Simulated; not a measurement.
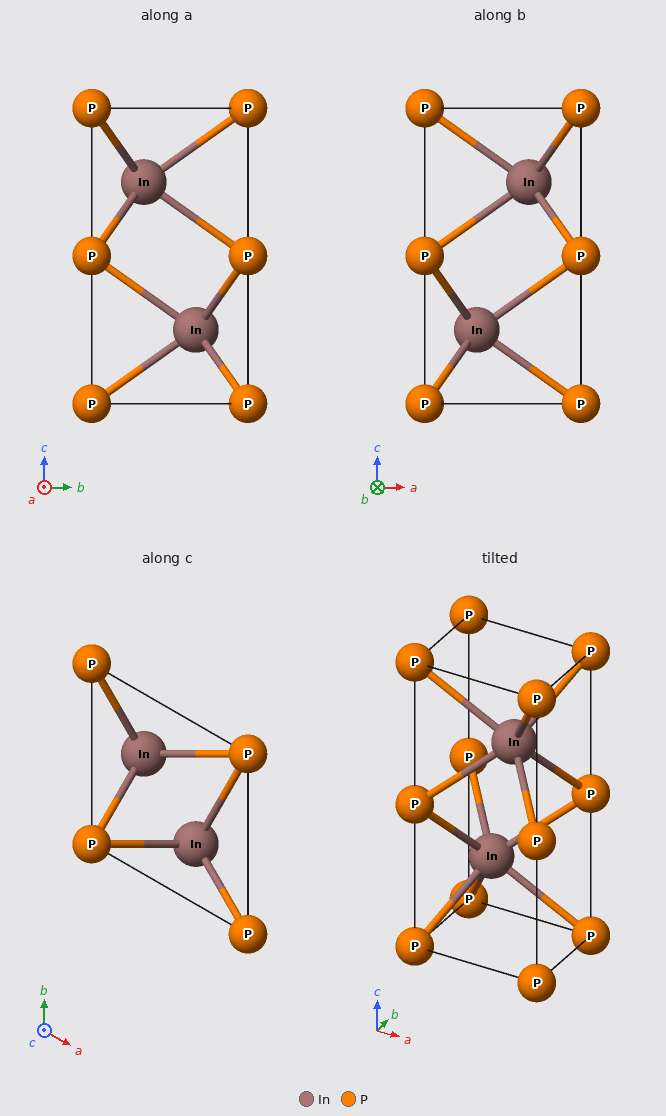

Drawn in the ball-and-stick manner and seen along the a axis, along the b axis, along the c axis and slightly off an axis. The wireframe shows the conventional unit cell.

Lattice parameters: a = 3.957 Å, b = 3.957 Å, c = 6.481 Å, α = 90.00°, β = 90.00°, γ = 120.00°.

**Reconstruct the structure as a table of Wyckoff sites.**

Space group P6_3/mmc (No. 194).
```tsv
atom	site	x	y	z
In	2c	0.3333	0.6667	0.2500
P	2a	0.0000	0.0000	0.0000
```

Starting structure: a structure type filled with these elements by a generator (whether the compound takes this form wasn't checked). What is shown is the relaxed result from the program, DFT PBE, scalar-relativistic, plane waves, PAW.

The PBE cell relaxation behind this (4 atoms in its input) took 1.9 min on one thread of Arm Neoverse V1, with a peak memory of 0.45 GiB. The host was shared with other jobs. The program was a development build.
